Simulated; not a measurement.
# Run report: YbCuAs$_{2}$, single-point calculation

System: YbCuAs$_{2}$ (P4/nmm, 8 atoms in the cell).
Method: DFT PBE, scalar-relativistic, plane waves, PAW, no spin polarisation.

The structure was built on a prototype by a generator; it need not be a known phase. Figures and captions count atoms from 1; the log counts them from 0 in places.

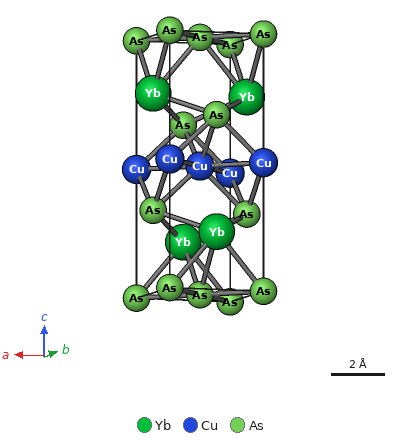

*The structure (ball-and-stick view of the cell of the calculation, seen at an oblique angle). An atom can appear more than once, as a periodic image.*

Input:
```yaml
crystal:
  lattice:
    - [3.82018755, 0.0, 0.0]
    - [0.0, 3.82018755, 0.0]
    - [0.0, 0.0, 9.9531193]
  atoms:
    - { symbol: Yb, position: [0.5, 0.0, 0.2246] }
    - { symbol: Yb, position: [0.0, 0.5, 0.7754] }
    - { symbol: Cu, position: [0.0, 0.0, 0.5] }
    - { symbol: Cu, position: [0.5, 0.5, 0.5] }
    - { symbol: As, position: [0.0, 0.0, 0.0] }
    - { symbol: As, position: [0.5, 0.5, 0.0] }
    - { symbol: As, position: [0.5, 0.0, 0.6793] }
    - { symbol: As, position: [0.0, 0.5, 0.3207] }
basis:
  ecutwfc: 420
kpoints:
  mp_grid: { grid: [6, 6, 2] }
hamiltonian:
  xc: pbe
scf:
  occupations: { method: gaussian, width: 0.1 }
output:
  forces: true
  stress: true
  eigenvalues: true
```

Hardware: 8 threads of Arm Neoverse V1, 24 GiB of memory available, shared host.

Run as:
```bash
dft run input.yaml --threads 8 --pin off --max-ram 14336MiB --backend cpu --events-out ev --progress --plain --runs-dir out
```

Output:
```
Engine: dft, aarch64-unknown-linux-gnu
Pseudopotentials: kind: paw
Pseudopotential: Yb, paw, valence charge 24, recommended cutoff 420 eV (normal), Yb.paw
Pseudopotential: Cu, paw, valence charge 19, recommended cutoff 420 eV (normal), Cu.paw
Pseudopotential: As, paw, valence charge 15, recommended cutoff 420 eV (normal), As.paw
Functional definition: PBE
  parameter kappa = 0.804
  parameter beta = 0.06672455060314922
  exchange = pbe_x(kappa = kappa, mu = beta*pi^2/3)
  correlation = pbe_c(beta = beta)
Crystal: 8 atoms, lattice volume = 145.254 Å³
Basis set: ecut = 420 eV, 2825 PW (Γ), exchange–correlation on 54×54×144 points (8 copies of the dense FFT grid, shifted against one another)
Bands: 88, of which v1, the nominal top of the filled ones, is band 73 counted from 1 (72 counted from 0)
Symmetry: 16 space group operations
Space group: P4/nmm (ITA 129), of the structure as read, at distance tolerance 5.3e-5 Å
k-points: 20 of 72
Non-local potential: Yb, projectors of the file, l = 0: 3, l = 1: 2, l = 2: 2, l = 3: 3
Non-local potential: Cu, projectors of the file, l = 0: 3, l = 1: 2, l = 2: 3, l = 3: 1
Non-local potential: As, projectors of the file, l = 0: 2, l = 1: 2, l = 2: 3, l = 3: 1
PAW form: soft (Blöchl's): semilocal exchange-correlation on the pseudo side does not see the compensation charge
PAW one-centre angular grid: Yb, 590 points (default); XC on 64 Gauss nodes
PAW one-centre angular grid: Cu, 590 points (default); XC on 64 Gauss nodes
PAW one-centre angular grid: As, 590 points (default); XC on 64 Gauss nodes
Initial density: superposition of atomic densities (neutral atoms: chi_scale 0, normalization atom), corrected by the library's trained network
Initial wavefunctions: pseudopotential atomic-orbital guess
Functional: x = pbe(κ = 0.804, μ = 0.2195149727645171), c = pbe(β = 0.06672455060314922)
SCF iter   1: F=—  HF=-60269.778606 eV  |F-HF|=—  |Δ(HF+E_count)|=         —  Δρ=4.71e-3  dr2=4.95e-2  ethr=1.77e-3  ⟨swp⟩=5.2  Hψ=7157  notcnv=0  defer=77
preconditioner: auto → Kerker (q_TF=auto, 2.731 Å⁻¹)  [metal: Δε(μ)=0.074 eV  Ē_g=10.013 eV  σ=0.100 eV  W_gap=0.38  n_scr=56 (ndim 8)  ℏωp=28.6 eV  f_vac=0.000  D(μ)=7.94/eV (n_scr^D=72)]
SCF iter   2: F=—  HF=-60269.775651 eV  |F-HF|=—  |Δ(HF+E_count)|=   2.96e-3  Δρ=2.29e-3  dr2=1.90e-2  ethr=3.39e-5  ⟨swp⟩=2.0  Hψ=2824  notcnv=0  defer=86
SCF iter   3: F=—  HF=-60269.774310 eV  |F-HF|=—  |Δ(HF+E_count)|=   1.34e-3  Δρ=7.33e-4  dr2=5.19e-3  ethr=1.30e-5  ⟨swp⟩=1.6  Hψ=2017  notcnv=0  defer=86
SCF iter   4: F=—  HF=-60269.773953 eV  |F-HF|=—  |Δ(HF+E_count)|=   3.58e-4  Δρ=3.31e-4  dr2=1.17e-3  ethr=3.56e-6  ⟨swp⟩=2.1  Hψ=2157  notcnv=0  defer=86
SCF iter   5: F=—  HF=-60269.773854 eV  |F-HF|=—  |Δ(HF+E_count)|=   9.93e-5  Δρ=2.92e-4  dr2=4.19e-4  ethr=8.05e-7  ⟨swp⟩=1.9  Hψ=2018  notcnv=0  defer=86
SCF iter   6: F=—  HF=-60269.773836 eV  |F-HF|=—  |Δ(HF+E_count)|=   1.72e-5  Δρ=7.15e-5  dr2=5.69e-5  ethr=2.87e-7  ⟨swp⟩=1.9  Hψ=1900  notcnv=0  defer=86
SCF iter   7: F=—  HF=-60269.773864 eV  |F-HF|=—  |Δ(HF+E_count)|=   2.75e-5  Δρ=3.99e-5  dr2=5.64e-6  ethr=3.90e-8  ⟨swp⟩=2.0  Hψ=2879  notcnv=0  defer=86
SCF iter   8: F=—  HF=-60269.773863 eV  |F-HF|=—  |Δ(HF+E_count)|=   9.33e-7  Δρ=1.85e-5  dr2=2.30e-6  ethr=3.86e-9  ⟨swp⟩=2.0  Hψ=2971  notcnv=0  defer=86
SCF iter   9: F=—  HF=-60269.773862 eV  |F-HF|=—  |Δ(HF+E_count)|=   5.90e-7  Δρ=8.18e-6  dr2=2.71e-7  ethr=1.58e-9  ⟨swp⟩=2.0  Hψ=2684  notcnv=0  defer=86
SCF iter  10: F=-60269.773862 eV  HF=-60269.773862 eV  |F-HF|=2.06e-8  |Δ(HF+E_count)|=   2.78e-8  Δρ=3.38e-6  dr2=3.31e-8  ethr=6.85e-11  ⟨swp⟩=11.2  Hψ=9879  notcnv=0
SCF 1 converged in 10 iterations: F = -60269.773862 eV  dr2 = 3.31e-8
  greatest PAW one-centre occupation: 1.000 electrons in one spin orbital (limit 2), on the Cu atom at site 3 (counted from 0), in its partial waves of l = 0
```

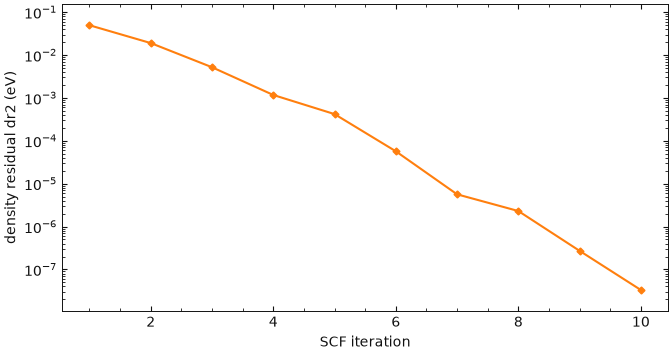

*Convergence of the self-consistent field: density residual dr2 against the SCF iteration.*

The residual falls at every step.

```
SCF converged after 10 iterations
Free energy (F): -60269.773862 eV
Harris-Foulkes:  -60269.773862 eV  (|F-HF|=2.06e-8)
Internal energy: -60269.731699 eV  (E = F + TS)
E sigma→0 (E₀):  -60269.752780 eV
Entropy (-TS):   -0.042164 eV (-5.270 meV/atom)
Fermi energy:    14.253423 eV
--- Per-component energies (eV) ---
  E_band       = -1303.537626
  E_kinetic    = 1744.626563
  E_local      = -26640.823706  (includes V_loc(G=0)·N_el)
  E_nonlocal   = -832.161460
  E_hartree    = 12558.244251
  E_xc         = -834.248055
  E_vxc        = -970.528169  (∫ρ·V_xc dr)
  E_paw        = -25360.409048  (= ΣΔE_a)
  E_vpaw       = 278.872554  (= ΣTr[D̂ρ^β])
  E_aug_tail   = 0.000630  (compensation charges beyond the density's cutoff)
  E_ewald      = -20904.960873
  E_smearing   = -0.042164  (= −TS)
  E_closure    = 0.000000  (closes the sum)
  Σ components = -60269.773862   (vs F -60269.773862, Δ=0.00e0)
--- Forces (eV/Å), atoms counted from 1 ---
  atom   1  Yb     0.00000000     0.00000000     0.60907467
  atom   2  Yb     0.00000000     0.00000000    -0.60907467
  atom   3  Cu     0.00000000     0.00000000    -0.00000000
  atom   4  Cu     0.00000000     0.00000000     0.00000000
  atom   5  As     0.00000000     0.00000000    -0.00000000
  atom   6  As     0.00000000     0.00000000    -0.00000000
  atom   7  As     0.00000000     0.00000000    -1.28462937
  atom   8  As     0.00000000     0.00000000     1.28462937
  max |Σ_I F_I| component: 2.22e-16 eV/Å
--- Stress (GPa, compression-positive) ---
        3.889351       0.000000       0.000000
        0.000000       3.889351       0.000000
        0.000000       0.000000      -1.002547
  P = ⅓ Tr σ = 2.2587 GPa (22.587 kbar)
--- Band table (eV; the first three rows and the last of 20) ---
  k-point 0: bands = ["-98.1043", "-98.1002", "-55.5133", "-55.5084", "-55.4792", "-55.4792", "-55.4527", "-55.4527", "-36.9058", "-36.9057", "-21.3531", "-21.3107", "-21.2482", "-21.2055", "-21.1629", "-21.1629", "-21.1343", "-21.1343", "-21.1322", "-21.0774", "-20.8104", "-20.8103", "-20.7990", "-20.7990", "-20.7989", "-20.7989", "-20.7585", "-20.7584", "-20.7515", "-20.7513", "-9.2922", "-9.2567", "-9.1324", "-9.1324", "-9.1295", "-9.1295", "0.6896", "2.7591", "3.1731", "7.4439", "8.8666", "9.3418", "10.7423", "10.7423", "10.7978", "10.7978", "10.9421", "10.9458", "11.6420", "11.7761", "11.8576", "11.8576", "12.3883", "12.7554", "13.1036", "13.1036", "13.3225", "13.4111", "13.6386", "13.6386", "13.7539", "13.7738", "13.7757", "13.7935", "13.8055", "13.8061", "13.8061", "13.8069", "13.8069", "13.9030", "14.0597", "14.0597", "15.1270", "15.1270", "15.8259", "16.5250", "17.3648", "18.1229", "18.1229", "18.1693", "18.5417", "19.0680", "19.2152", "19.5930", "19.9077", "19.9077", "20.1717", "20.1717"]
  k-point 1: bands = ["-98.1043", "-98.1002", "-55.5133", "-55.5084", "-55.4792", "-55.4792", "-55.4527", "-55.4527", "-36.9058", "-36.9057", "-21.3531", "-21.3107", "-21.2482", "-21.2055", "-21.1629", "-21.1629", "-21.1343", "-21.1343", "-21.1322", "-21.0774", "-20.8104", "-20.8103", "-20.7990", "-20.7990", "-20.7989", "-20.7989", "-20.7585", "-20.7584", "-20.7515", "-20.7513", "-9.2900", "-9.2590", "-9.1324", "-9.1324", "-9.1295", "-9.1295", "0.7087", "2.5570", "3.3959", "7.4444", "8.3105", "10.2621", "10.6859", "10.7107", "10.7107", "10.8331", "10.8331", "10.9458", "11.7472", "11.8569", "11.8569", "11.9906", "12.3883", "12.5096", "12.7554", "13.0933", "13.0933", "13.4419", "13.6486", "13.6486", "13.7704", "13.7704", "13.7723", "13.7723", "13.7773", "13.7801", "13.7949", "13.8664", "13.8664", "14.0171", "14.0171", "14.0388", "15.1504", "15.1504", "15.6870", "16.9348", "17.5863", "17.9413", "17.9759", "18.1723", "18.1723", "19.0532", "19.2312", "19.4871", "19.4871", "19.9281", "20.8217", "20.8217"]
  k-point 2: bands = ["-98.1040", "-98.1005", "-55.5130", "-55.5087", "-55.4775", "-55.4774", "-55.4545", "-55.4545", "-36.9048", "-36.9047", "-21.3435", "-21.3061", "-21.2520", "-21.2157", "-21.1611", "-21.1609", "-21.1364", "-21.1362", "-21.1283", "-21.0809", "-20.8102", "-20.8102", "-20.7990", "-20.7990", "-20.7989", "-20.7988", "-20.7588", "-20.7588", "-20.7510", "-20.7508", "-9.2822", "-9.2519", "-9.1787", "-9.1768", "-9.1267", "-9.1243", "0.9578", "2.9396", "3.3499", "6.3970", "9.1236", "9.3776", "10.5759", "10.8230", "11.0011", "11.0182", "11.0448", "11.3975", "11.4441", "11.6598", "11.7517", "11.9170", "12.3124", "12.4206", "12.4432", "13.0034", "13.3061", "13.5102", "13.5267", "13.6273", "13.7604", "13.7618", "13.7745", "13.7748", "13.7953", "13.8028", "13.8086", "13.8113", "13.8368", "13.8811", "14.0898", "14.1393", "14.5693", "14.8201", "16.4828", "16.9123", "17.3725", "17.5683", "17.7351", "18.0774", "18.3761", "18.5152", "18.5431", "18.9690", "19.9883", "20.0367", "20.8353", "21.0896"]
  k-point 19: bands = ["-98.1022", "-98.1022", "-55.5108", "-55.5108", "-55.4817", "-55.4817", "-55.4505", "-55.4505", "-36.8981", "-36.8981", "-21.2907", "-21.2907", "-21.2757", "-21.2757", "-21.1666", "-21.1666", "-21.1316", "-21.1316", "-21.0941", "-21.0941", "-20.8089", "-20.8089", "-20.7998", "-20.7998", "-20.7994", "-20.7994", "-20.7594", "-20.7594", "-20.7475", "-20.7475", "-9.2775", "-9.2775", "-9.2718", "-9.2718", "-9.2161", "-9.2161", "3.9802", "3.9802", "3.9933", "3.9933", "8.1943", "8.1943", "9.4300", "9.4300", "10.8974", "10.8974", "11.1384", "11.1384", "11.2465", "11.2465", "12.0274", "12.0274", "12.1188", "12.1188", "12.1297", "12.1297", "12.3230", "12.3230", "13.0883", "13.0883", "13.7623", "13.7623", "13.7726", "13.7726", "13.7760", "13.7760", "13.8121", "13.8121", "13.8206", "13.8206", "13.8239", "13.8239", "13.8373", "13.8373", "16.2404", "16.2404", "18.0791", "18.0791", "19.3049", "19.3049", "20.2915", "20.2915", "20.6269", "20.6270", "20.6666", "20.6666", "21.6771", "21.6771"]
```

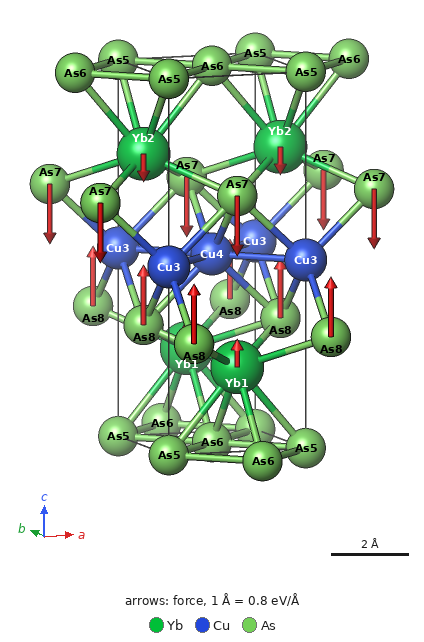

*Forces on the atoms as red arrows (ball-and-stick view of the cell of the calculation, seen slightly off an axis; bonded neighbours outside the cell are drawn too; atoms are numbered from 1 in the order of the input).*

The largest act on As7, As8 (1.28 eV/Å); Yb1, Yb2 (0.61 eV/Å). The geometry is not a stationary point of this energy.

Results in brief:

| quantity | value |
| --- | --- |
| outcome | converged |
| space group (tolerance 0.01 Å) | P4/nmm (129) |
| electrons treated | 146 |
| free energy | −60269.7739 eV |
| Fermi energy | 14.253 eV |
| gap on the k-point mesh | none (metallic) |
| pressure | 2.26 GPa |
| largest force (length of the vector) | 1.285 eV/Å |
| wall time | 2.8 s (CPU time 20 s) |
| peak memory | 0.94 GiB |
